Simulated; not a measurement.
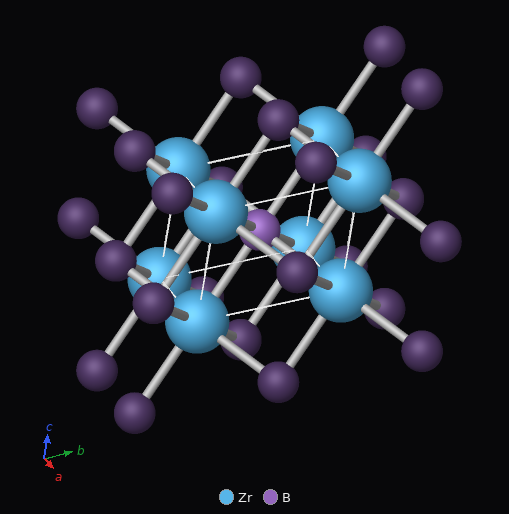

Drawn in the ball-and-stick manner and seen slightly off an axis. The wireframe shows the simulation cell. Periodic images bonded to atoms of the box are shown as well, in fainter colours.

```yaml
crystal:
  lattice:
    - [0.00000, 2.33929, 2.33929]
    - [2.33929, 0.00000, 2.33929]
    - [2.33929, 2.33929, 0.00000]
  atoms:
    - { symbol: Zr, position: [0.00000, 0.00000, 0.00000] }
    - { symbol: B, position: [0.50000, 0.50000, 0.50000] }
```

Setup: DFT, PAW plane waves, r2SCAN; plane waves to 500 eV, k-points on a 12×12×12 grid, Fermi-Dirac smearing of 0.1 eV, no spin polarisation. The pressure of the cell is 32 GPa.

Question: What charge does Bader's analysis assign to each element?

Answer: Zr +1.58 e; B -1.58 e.

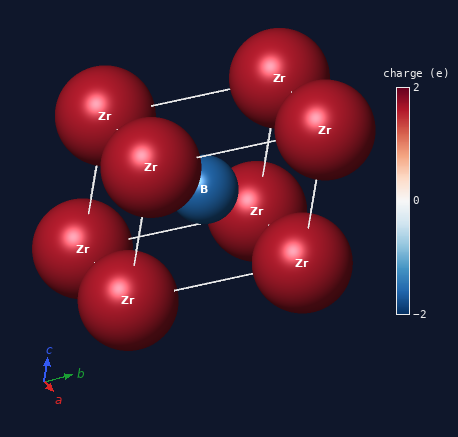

The atoms coloured by those charges.

Note that this is a generated cell, made by putting these elements into a known structure type (the compound may or may not exist in this form), and that it hasn't been relaxed. A calculation with the program used it as input.

At this level of theory the cell isn't at rest (compressed, at 32 GPa), so its distances can differ from those at equilibrium, the more so the softer the solid.

Time and hardware: the run behind this (2 atoms in its input) needed 15 s (wall time) on one thread (processor not recorded). The program was a development build.
